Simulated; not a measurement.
# Single-point calculation, with input and output: ScAl₃

- system: ScAl₃ (disordered cell, 16 atoms in the cell)
- method: DFT PBE, scalar-relativistic, plane waves, PAW, no spin polarisation

It belongs to a series of runs on one base structure; here: last frame at 2090 K on a finer mesh. Figures and captions count atoms from 1; the log counts them from 0 in places.

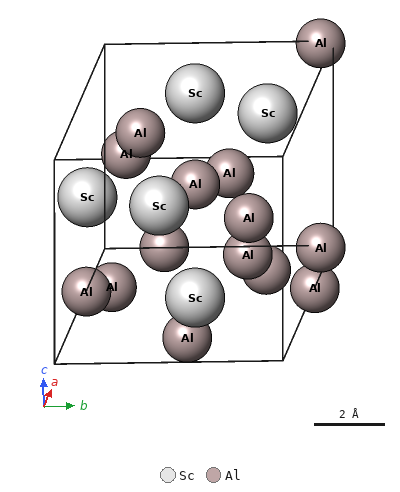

*The input geometry (spheres-only view of the cell of the calculation, seen at an oblique angle). An atom can appear more than once, as a periodic image.*

Summary

| quantity | value |
| --- | --- |
| outcome | converged |
| electrons treated | 80 |
| free energy | −14992.7996 eV |
| Fermi energy | 7.718 eV |
| gap on the k-point mesh | none (metallic) |
| pressure | 3.24 GPa |
| largest force (length of the vector) | 2.328 eV/Å |
| hardware | 2 threads of Intel Xeon @ 2.50GHz (Skylake/Cascade Lake), 189 GiB of memory available, shared host |
| wall time | 52 s (CPU time 1.7 min) |
| peak memory | 0.73 GiB |

Input file
```yaml
crystal:
  lattice:
    - [7.024824, 0.200776, -0.009459]
    - [0.200776, 6.635876, 0.323421]
    - [-0.009459, 0.323421, 6.671066]
  atoms:
    - { symbol: Sc, position: [0.3944561629, 0.0571961762, 0.5929573896] }
    - { symbol: Sc, position: [0.8118992617, 0.2796849303, 0.3120739261] }
    - { symbol: Sc, position: [0.8240891359, 0.7518066727, 0.7492006331] }
    - { symbol: Sc, position: [0.5279164508, 0.4992174593, 0.0188068718] }
    - { symbol: Al, position: [0.2547745379, 0.2573307903, 0.8804688517] }
    - { symbol: Al, position: [0.1102053721, 0.4567641828, 0.5021638843] }
    - { symbol: Al, position: [0.227006087, 0.2014596795, 0.2449553712] }
    - { symbol: Al, position: [0.9287224525, 0.9607381046, 0.0290832603] }
    - { symbol: Al, position: [0.5482836751, 0.0189909277, 0.0446827198] }
    - { symbol: Al, position: [0.0434732567, 0.9171484023, 0.4216024654] }
    - { symbol: Al, position: [0.0804749017, 0.5633854835, 0.0739852867] }
    - { symbol: Al, position: [0.7819703206, 0.2039396897, 0.6864614409] }
    - { symbol: Al, position: [0.7428337702, 0.6872319761, 0.2838241396] }
    - { symbol: Al, position: [0.2598172675, 0.7086565121, 0.7752596237] }
    - { symbol: Al, position: [0.5035977711, 0.5057223016, 0.5864386224] }
    - { symbol: Al, position: [0.3648053128, 0.7660430019, 0.3167131002] }
basis:
  ecutwfc: 420
kpoints:
  mp_grid: { grid: [3, 4, 4] }
hamiltonian:
  xc: pbe
scf:
  occupations: { method: fermi_dirac, width: 0.1801 }
output:
  forces: true
  stress: true
  eigenvalues: true
  populations: true
  write_density: true
  write_potential: true
  elf: true
  volumetric_format: npy
```

Command:
```bash
dft run input.yaml --threads 2 --pin off --max-ram 5120MiB --backend cpu --events-out ev --progress --plain --runs-dir out
```

Log
```
band count auto-derived: 58 (N_el = 80.0; filled up to band 40; 56 by the electrons, moments and atoms)
Engine: dft, x86_64-unknown-linux-gnu
Pseudopotentials: kind: paw
Pseudopotential: Sc, paw, valence charge 11, recommended cutoff 420 eV (normal), Sc.paw
Pseudopotential: Al, paw, valence charge 3, recommended cutoff 420 eV (normal), Al.paw
Functional definition: PBE
  parameter kappa = 0.804
  parameter beta = 0.06672455060314922
  exchange = pbe_x(kappa = kappa, mu = beta*pi^2/3)
  correlation = pbe_c(beta = beta)
Crystal: 16 atoms, lattice volume = 309.972 Å³
Basis set: ecut = 420 eV, 6049 PW (Γ), exchange–correlation on 96×90×90 points (8 copies of the dense FFT grid, shifted against one another)
Bands: 58, of which v1, the nominal top of the filled ones, is band 40 counted from 1 (39 counted from 0)
Symmetry: 1 space group operations
Space group: P1 (ITA 1), of the structure as read, at distance tolerance 6.8e-5 Å
k-points: 26 of 48 (time reversal used)
Non-local potential: Sc, projectors of the file, l = 0: 3, l = 1: 2, l = 2: 3, l = 3: 1
Non-local potential: Al, projectors of the file, l = 0: 2, l = 1: 2, l = 2: 1
PAW form: soft (Blöchl's): semilocal exchange-correlation on the pseudo side does not see the compensation charge
PAW one-centre angular grid: Sc, 590 points (default); XC on 64 Gauss nodes
PAW one-centre angular grid: Al, 110 points (default); XC on 64 Gauss nodes
Initial density: superposition of atomic densities (neutral atoms: chi_scale 0, normalization atom), corrected by the library's trained network
Initial wavefunctions: pseudopotential atomic-orbital guess
Functional: x = pbe(κ = 0.804, μ = 0.2195149727645171), c = pbe(β = 0.06672455060314922)
SCF iter   1: F=—  HF=-14992.800400 eV  |F-HF|=—  |Δ(HF+E_count)|=         —  Δρ=2.44e-3  dr2=3.47e-2  ethr=1.77e-3  ⟨swp⟩=6.2  Hψ=6843  notcnv=0
preconditioner: auto → Kerker (q_TF=auto, 2.177 Å⁻¹)  [metal: Δε(μ)=0.027 eV  Ē_g=5.047 eV  σ=0.180 eV  W_gap=0.04  n_scr=54 (ndim 8)  ℏωp=14.6 eV  f_vac=0.000  D(μ)=10.16/eV (n_scr^D=80)]
SCF iter   2: F=—  HF=-14992.800610 eV  |F-HF|=—  |Δ(HF+E_count)|=   2.10e-4  Δρ=1.42e-3  dr2=1.16e-2  ethr=4.34e-5  ⟨swp⟩=2.0  Hψ=1850  notcnv=0
SCF iter   3: F=—  HF=-14992.799627 eV  |F-HF|=—  |Δ(HF+E_count)|=   9.83e-4  Δρ=3.34e-4  dr2=6.24e-4  ethr=1.45e-5  ⟨swp⟩=2.8  Hψ=2186  notcnv=0
SCF iter   4: F=—  HF=-14992.799550 eV  |F-HF|=—  |Δ(HF+E_count)|=   7.68e-5  Δρ=1.18e-4  dr2=9.20e-5  ethr=7.80e-7  ⟨swp⟩=2.4  Hψ=2137  notcnv=0
SCF iter   5: F=—  HF=-14992.799587 eV  |F-HF|=—  |Δ(HF+E_count)|=   3.75e-5  Δρ=2.45e-5  dr2=2.88e-6  ethr=1.15e-7  ⟨swp⟩=2.5  Hψ=2064  notcnv=0
SCF iter   6: F=—  HF=-14992.799587 eV  |F-HF|=—  |Δ(HF+E_count)|=   1.52e-7  Δρ=7.53e-6  dr2=2.82e-7  ethr=3.60e-9  ⟨swp⟩=2.4  Hψ=2554  notcnv=0
SCF iter   7: F=-14992.799587 eV  HF=-14992.799587 eV  |F-HF|=3.55e-9  |Δ(HF+E_count)|=   1.83e-8  Δρ=1.64e-6  dr2=9.96e-9  ethr=1.25e-10  ⟨swp⟩=11.2  Hψ=9473  notcnv=0
SCF 1 converged in 7 iterations: F = -14992.799587 eV  dr2 = 9.96e-9
  greatest PAW one-centre occupation: 0.998 electrons in one spin orbital (limit 2), on the Sc atom at site 1 (counted from 0), in its partial waves of l = 0
SCF converged after 7 iterations
Free energy (F): -14992.799587 eV
Harris-Foulkes:  -14992.799587 eV  (|F-HF|=3.55e-9)
Internal energy: -14991.715417 eV  (E = F + TS)
E sigma→0 (E₀):  -14992.257502 eV
Entropy (-TS):   -1.084170 eV (-67.761 meV/atom)
Fermi energy:    7.717561 eV
--- Per-component energies (eV) ---
  E_band       = -616.946936
  E_kinetic    = 1319.168279
  E_local      = -4411.025064  (includes V_loc(G=0)·N_el)
  E_nonlocal   = 464.989710
  E_hartree    = 1692.367232
  E_xc         = -892.423113
  E_vxc        = -861.679056  (∫ρ·V_xc dr)
  E_paw        = -9433.985167  (= ΣΔE_a)
  E_vpaw       = -513.137360  (= ΣTr[D̂ρ^β])
  E_aug_tail   = 0.000015  (compensation charges beyond the density's cutoff)
  E_ewald      = -3730.807311
  E_smearing   = -1.084170  (= −TS)
  E_closure    = 0.000000  (closes the sum)
  Σ components = -14992.799587   (vs F -14992.799587, Δ=0.00e0)
--- Forces (eV/Å), atoms counted from 1 ---
  atom   1  Sc     1.43771837     0.05205603    -0.20745393
  atom   2  Sc    -0.12640360    -0.92658500    -1.62763780
  atom   3  Sc    -0.51884622    -1.14490007    -1.34739320
  atom   4  Sc     0.00810893    -0.39507709     0.49844653
  atom   5  Al    -1.06631685     0.54643618    -0.86933441
  atom   6  Al    -0.17344046     0.21612689     0.57964614
  atom   7  Al     0.07369185     0.12614480    -0.19907087
  atom   8  Al     1.19061933     1.43157221     0.73275288
  atom   9  Al     0.16022992    -0.11324605    -0.30605301
  atom  10  Al    -0.71839520    -0.49510377     0.66297510
  atom  11  Al    -0.32194916    -0.01333891     0.97863300
  atom  12  Al     0.29460228    -0.02964136     2.30956517
  atom  13  Al     0.46892316     1.25142137     0.55396752
  atom  14  Al    -1.17576334     0.67154578    -0.35218457
  atom  15  Al     0.89678308    -1.06580174    -0.28864327
  atom  16  Al    -0.42955376    -0.11161415    -1.11822083
  max |Σ_I F_I| component: 8.35e-6 eV/Å
--- Stress (GPa, compression-positive) ---
        2.186100      -0.797171       0.328081
       -0.797171       0.706818      -0.479367
        0.328081      -0.479367       6.818138
  P = ⅓ Tr σ = 3.2370 GPa (32.370 kbar)
--- Band table (eV; the first three rows and the last of 26) ---
  k-point 0: bands = ["-41.7541", "-41.6266", "-41.5754", "-41.5000", "-20.4622", "-20.4155", "-20.4101", "-20.3735", "-20.3209", "-20.2882", "-20.2757", "-20.2640", "-20.2427", "-20.1983", "-20.1847", "-20.1277", "-1.8920", "0.5870", "0.8175", "1.1326", "1.4208", "1.7385", "2.0355", "3.5057", "3.6764", "3.9672", "4.2578", "4.4372", "4.8656", "5.0011", "5.3334", "5.4584", "5.5919", "5.9884", "6.3190", "6.5781", "6.6654", "6.9685", "7.1647", "7.5002", "7.5123", "8.3341", "8.4659", "8.5527", "8.8467", "8.9142", "9.0128", "9.2131", "9.3339", "9.4746", "9.6066", "9.7000", "9.9013", "9.9372", "10.0878", "10.3334", "10.5922", "10.6811"]
  k-point 1: bands = ["-41.7541", "-41.6266", "-41.5754", "-41.5000", "-20.4624", "-20.4155", "-20.4100", "-20.3733", "-20.3210", "-20.2881", "-20.2762", "-20.2638", "-20.2427", "-20.1984", "-20.1846", "-20.1277", "-1.7039", "-0.1238", "0.9464", "1.2971", "1.4550", "1.8671", "2.7431", "2.8839", "3.2453", "3.5393", "4.2633", "4.7488", "4.9309", "5.1351", "5.4382", "5.6460", "5.7209", "6.0208", "6.3401", "6.4504", "6.8792", "6.9445", "7.3352", "7.6818", "7.7462", "8.0558", "8.5068", "8.5981", "8.7473", "8.9529", "9.1045", "9.1416", "9.4120", "9.5328", "9.6418", "9.7800", "9.9389", "10.0252", "10.1502", "10.2765", "10.4666", "10.6228"]
  k-point 2: bands = ["-41.7541", "-41.6266", "-41.5754", "-41.5000", "-20.4626", "-20.4155", "-20.4098", "-20.3731", "-20.3211", "-20.2880", "-20.2768", "-20.2636", "-20.2427", "-20.1984", "-20.1846", "-20.1276", "-1.3335", "-0.7974", "1.0447", "1.4512", "1.6767", "2.0353", "2.4439", "2.7162", "2.8970", "3.6677", "4.2547", "4.5228", "5.2683", "5.3477", "5.4450", "5.6246", "5.8892", "5.9852", "6.1365", "6.3801", "7.1099", "7.4296", "7.6392", "7.8275", "7.8545", "8.1795", "8.2661", "8.5110", "8.5449", "8.6956", "8.9905", "9.1456", "9.4153", "9.5376", "9.7228", "9.7690", "9.9739", "10.0706", "10.1686", "10.3257", "10.4887", "10.6547"]
  k-point 25: bands = ["-41.7541", "-41.6266", "-41.5754", "-41.5000", "-20.4624", "-20.4156", "-20.4104", "-20.3731", "-20.3209", "-20.2880", "-20.2759", "-20.2640", "-20.2427", "-20.1984", "-20.1847", "-20.1277", "-1.3033", "-0.2184", "0.3378", "0.6458", "1.7651", "1.9910", "2.3474", "3.1426", "3.3602", "3.7104", "4.0351", "5.0308", "5.1910", "5.4288", "5.5199", "5.9831", "6.0259", "6.3769", "6.4977", "6.7576", "6.9582", "7.2933", "7.4860", "7.7140", "7.7406", "7.9307", "8.1742", "8.3649", "8.5263", "8.6434", "8.7837", "8.9327", "9.1754", "9.3653", "9.4753", "9.5352", "9.6476", "9.8999", "10.0553", "10.1474", "10.3626", "10.4617"]
--- Löwdin populations: 16 sites ---
  site symbol       q [e]
     0     Sc     10.4264
     1     Sc     10.4887
     2     Sc     10.3999
     3     Sc     10.4311
     4     Al      3.1072
     5     Al      3.0440
     6     Al      3.1389
     7     Al      3.1013
     8     Al      3.1720
     9     Al      3.1308
    10     Al      3.1083
    11     Al      3.2096
    12     Al      3.1581
    13     Al      3.1301
    14     Al      3.2090
    15     Al      3.1277
  spilling = 0.007713 (of n_electrons = 80.000000)
```

File populations.tsv
```
# site	symbol	l	j	q
# orbitals = lowdin
# n_electrons = 80.000000
# spilling = 0.007713
0	Sc	0_3S	-	1.922380
0	Sc	0_4S	-	0.441871
0	Sc	1_3P	-	5.974817
0	Sc	2_3D	-	2.087369
1	Sc	0_3S	-	1.922906
1	Sc	0_4S	-	0.468610
1	Sc	1_3P	-	5.973561
1	Sc	2_3D	-	2.123595
2	Sc	0_3S	-	1.936864
2	Sc	0_4S	-	0.451566
2	Sc	1_3P	-	5.980074
2	Sc	2_3D	-	2.031349
3	Sc	0_3S	-	1.933830
3	Sc	0_4S	-	0.462595
3	Sc	1_3P	-	5.978784
3	Sc	2_3D	-	2.055845
4	Al	0_3S	-	0.975465
4	Al	1_3P	-	2.131742
5	Al	0_3S	-	0.957869
5	Al	1_3P	-	2.086153
6	Al	0_3S	-	0.875257
6	Al	1_3P	-	2.263601
7	Al	0_3S	-	0.971744
7	Al	1_3P	-	2.129518
8	Al	0_3S	-	0.939734
8	Al	1_3P	-	2.232276
9	Al	0_3S	-	0.939961
9	Al	1_3P	-	2.190801
10	Al	0_3S	-	0.886530
10	Al	1_3P	-	2.221755
11	Al	0_3S	-	1.065302
11	Al	1_3P	-	2.144282
12	Al	0_3S	-	0.962861
12	Al	1_3P	-	2.195195
13	Al	0_3S	-	0.979292
13	Al	1_3P	-	2.150851
14	Al	0_3S	-	0.896479
14	Al	1_3P	-	2.312571
15	Al	0_3S	-	0.907530
15	Al	1_3P	-	2.220202
```

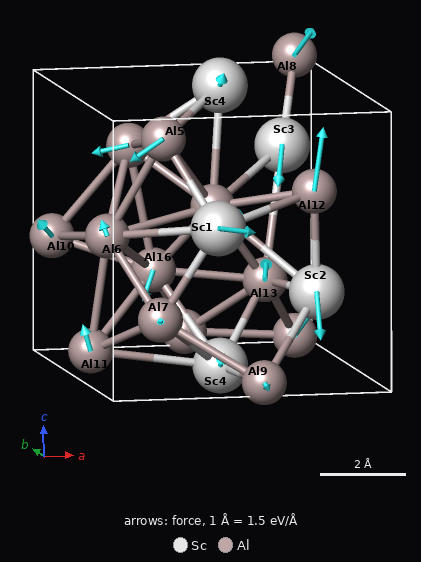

*Forces on the atoms as teal arrows (ball-and-stick view of the cell of the calculation, seen at an oblique angle; atoms are numbered from 1 in the order of the input).*

The largest act on Al12 (2.33 eV/Å); Al8 (2.00 eV/Å); Sc2 (1.88 eV/Å); Sc3 (1.84 eV/Å), among others. The geometry is not a stationary point of this energy.

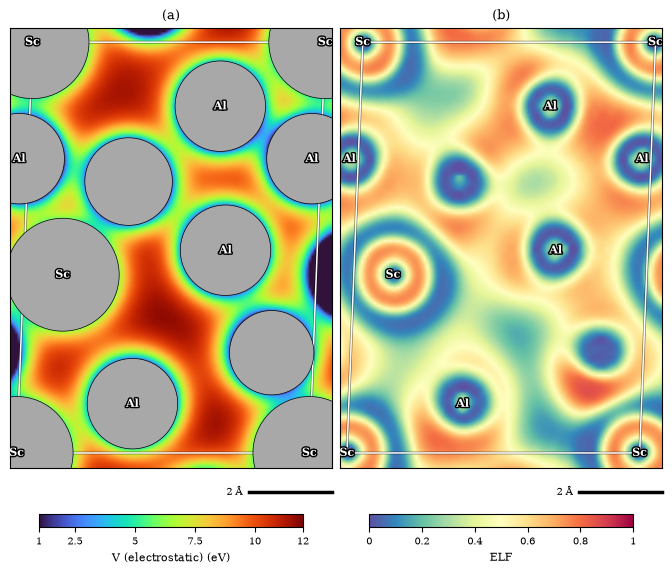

*(a) electrostatic potential (local pseudopotential plus Hartree) felt by an electron; (b) electron localisation function on the (011̄) plane of the calculation cell. Grey discs, where drawn, cover atomic cores.*

Al–Al (2.54 Å): the ELF peaks at about 0.80 between the atoms (a covalent bond). The strong features right at Sc lie inside the PAW spheres (semicore, d or f shells) and say nothing about bonding. Outside the cores the potential energy rises away from the atoms and is highest about 2.2 Å from the nearest atoms; outside the discs it spans about 10 eV, and its zero is arbitrary. The plotted fields are those of the smooth pseudo-waves, so they aren't physical inside the PAW spheres.

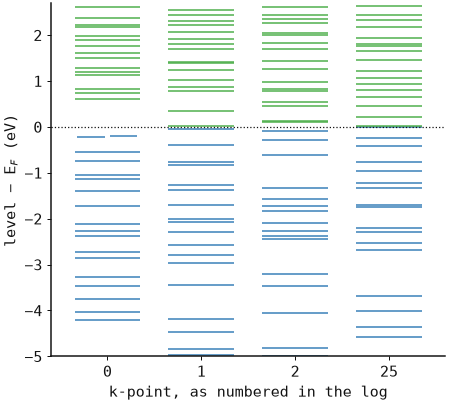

*Kohn–Sham levels near the Fermi level (dotted) at the few k-points that the log prints; levels within 0.02 eV of each other stand side by side.*

The system is metallic on the full mesh.
